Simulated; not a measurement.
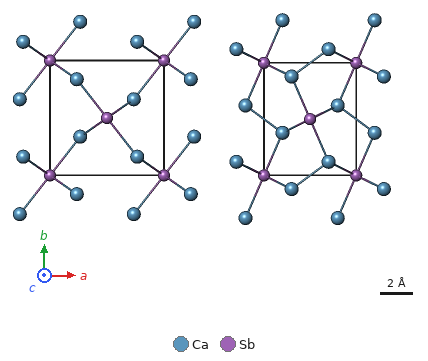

Two geometries of solid Ca2Sb (built on the marcasite_58 type) (coarse preliminary run), drawn at one scale. One is the start of a relaxation, the other its converged end. The picture is a ball-and-stick view of the cell of the calculation, seen along the c axis.

These are results of DFT PBE, scalar-relativistic, plane waves, PAW, not measurements. Settings: plane-wave cutoff 420 eV; k-point mesh 4 × 4 × 4; occupations gaussian; smearing width 0.1 eV; no spin polarisation; cell and atoms relaxed; force threshold 0.04 eV/Å; at most 70 steps.

> Which one is relaxed?

The left one is the relaxed one. Case: marcasite type (Pnnm, No. 58). Over 6 accepted moves (8 points after the start) the energy falls by 2.319 eV per cell of the calculation. The largest force component goes from 0.76 to 0.012 eV/Å. Pressure: 8.30 GPa at the start and −0.01 GPa at the end. At 2 points the geometry stayed and the basis and grid were re-selected for the new cell (energy shift of 51.2 meV per cell of the calculation at most each time). The largest moves relative to the cell, 0.55 Å, are those of Ca atoms. Sb stays in place. The volume changes by +33.5 %, with a 5.802 → 7.173 Å (+23.6 %), b 7.081 → 7.230 Å (+2.1 %), c 4.421 → 4.674 Å (+5.7 %). Among the contacts that change: Ca–Ca 2.891 → 4.472 Å, Ca–Sb 2.940 → 3.113 Å, Ca–Sb 2.923 → 3.091 Å. Bonds break: Ca–Ca (2.89 → 4.47 Å). Among the angles between lasting bonds that change: Sb–Ca–Sb 120.2° → 129.1°, Ca–Sb–Ca 91.9° → 88.0°, Ca–Sb–Ca 88.1° → 92.0°. The space group stays Pnnm (No. 58). The run took 120 s on 1 thread of Intel(R) Xeon(R) Platinum 8488C (Sapphire Rapids) (shared host), peak memory 0.59 GiB.
